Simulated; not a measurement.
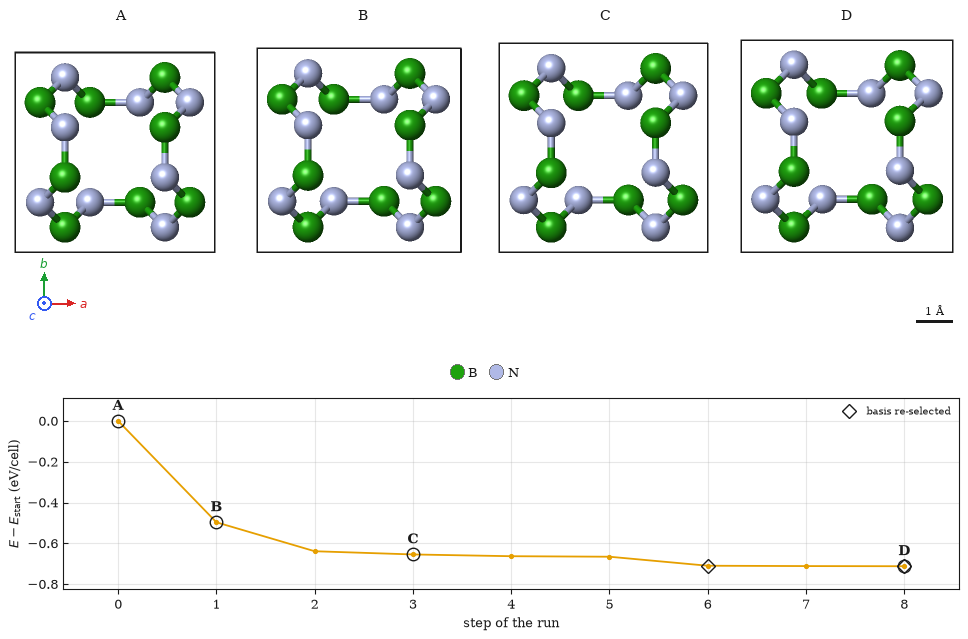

Frames of a relaxation of crystalline BN (a generated structure, set up in I-42d) (coarse preliminary run), marked on the history of the run. A ball-and-stick model of the conventional cell (2 times the calculation's cell), seen along the c axis. Lengths and directions refer to the drawn axes.

All numbers below come from an electronic-structure code, DFT PBE, scalar-relativistic, plane waves, PAW. (plane-wave cutoff 420 eV; k-point mesh 6 × 6 × 6; occupations gaussian; smearing width 0.1 eV; no spin polarisation; cell and atoms relaxed; force threshold 0.04 eV/Å; at most 70 steps)

Question: Describe the path.

Answer: The largest moves relative to the cell, 0.061 Å, are those of N atoms. By element the largest moves are N 0.061 Å, B 0.038 Å. The drawn cell changes as follows: a = b 5.683 → 6.027 Å (+6.1 %), c 4.019 → 3.891 Å (−3.2 %); the volume changes by +8.9 %. Some distances before and after: B–N 1.421 → 1.495 Å, B–N 1.421 → 1.408 Å. Among the angles between lasting bonds that change: B–N–B 120.0° → 114.0°, N–B–N 120.0° → 116.1°, B–N–B 120.0° → 123.0°. The space group stays I-42d (No. 122). The energy falls by 0.712 eV per cell of the calculation in 6 accepted moves (8 points after the start). Largest force component: 2 eV/Å at the start, 0.027 eV/Å at the end. Pressure: 25.07 GPa at the start and −0.16 GPa at the end. The SCF was repeated twice at an unchanged geometry on a basis and grid sized afresh for the cell, which shifted the energy by 44.2 meV per cell of the calculation at most. Cost: 52 s on 1 thread of Arm Neoverse V1, on a shared host, peak memory 0.31 GiB. Energy changes below include the shifts from bases selected anew. From step 0 to 1: volume +5.7 %, energy −0.497 eV per cell of the calculation. From step 1 to 3: N atoms move most (0.03 Å), volume +3.1 %, energy −0.158 eV per cell of the calculation. From step 3 to 8: N atoms move most (0.02 Å), energy −57.8 meV per cell of the calculation.

```
step  E − E(0), meV/atom  largest force component, eV/Å  pressure, GPa  volume, Å³/atom                      note
   0                0.00                         1.9652          25.07            8.112                          
   1              -62.10                         1.1847           8.15            8.579                          
   2              -79.83                         0.3317          -0.12            8.861                          
   3              -81.79                         0.3069          -0.01            8.842                          
   4              -82.87                         0.2350           0.64            8.802                          
   5              -83.19                         0.0243          -0.05            8.818                          
   6              -88.71                         0.0236           0.80            8.818  same geometry, new basis
   7              -88.92                         0.0277          -0.16            8.834                          
   8              -89.01                         0.0273          -0.16            8.834  same geometry, new basis
```
